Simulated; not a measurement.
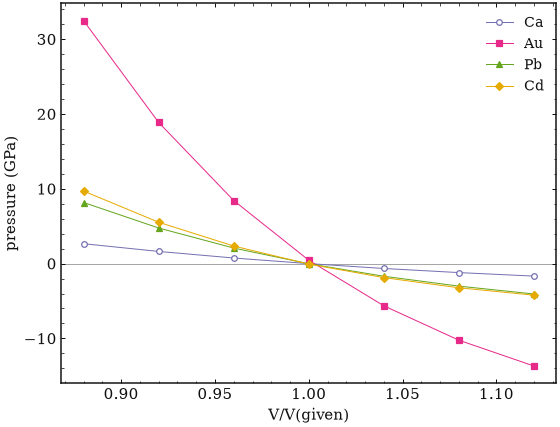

Caption: Pressure against V/V(given), with one curve for each element, for Au, Ca, Cd and Pb (all in space group Im-3m (No. 229)).

Settings that differ: Ca: k mesh 12×12×12; Au: k mesh 15×15×15; Pb: k mesh 13×13×13; Cd: k mesh 14×14×14; V(given) differs: Ca 40.50 Å³/atom, Au 17.03 Å³/atom, Pb 29.92 Å³/atom, Cd 21.35 Å³/atom.

The fitted equilibrium volumes, smallest first, are Au 17.08, Cd 21.32, Pb 29.88, Ca 40.40 Å³/atom. The fitted bulk moduli, smallest first, are Ca 17, Pb 47, Cd 53, Au 171 GPa. For Ca, the pressure falls from 2.66 GPa at V/V(given) 0.88 to −1.67 GPa at 1.12, and changes sign near 1.00. For Au, the pressure falls from 32.47 GPa at V/V(given) 0.88 to −13.69 GPa at 1.12, and changes sign near 1.00. For Pb, the pressure falls from 8.17 GPa at V/V(given) 0.88 to −4.06 GPa at 1.12, and changes sign near 1.00.

How it was computed, with an electronic-structure code: plane-wave DFT, scalar-relativistic PAW made under PBE with cores redone for the functional, no dispersion; the given relaxed cell is scaled uniformly, energy at zero smearing counts from the unscaled cell, pressure at the given Fermi-Dirac smearing is positive in compression. Level: PBEsol, no spin polarisation.

```
       setting   value
   wave cutoff  420 eV
smearing width  0.1 eV
```

Timing: 28 timed runs behind this (PBEsol equation of state) took 0.58 to 1.6 s of wall time each (median 0.84 s), on 2 threads of various Arm Neoverse and Intel Xeon processors. The hosts were shared, so the times are rough. The program was a development build.
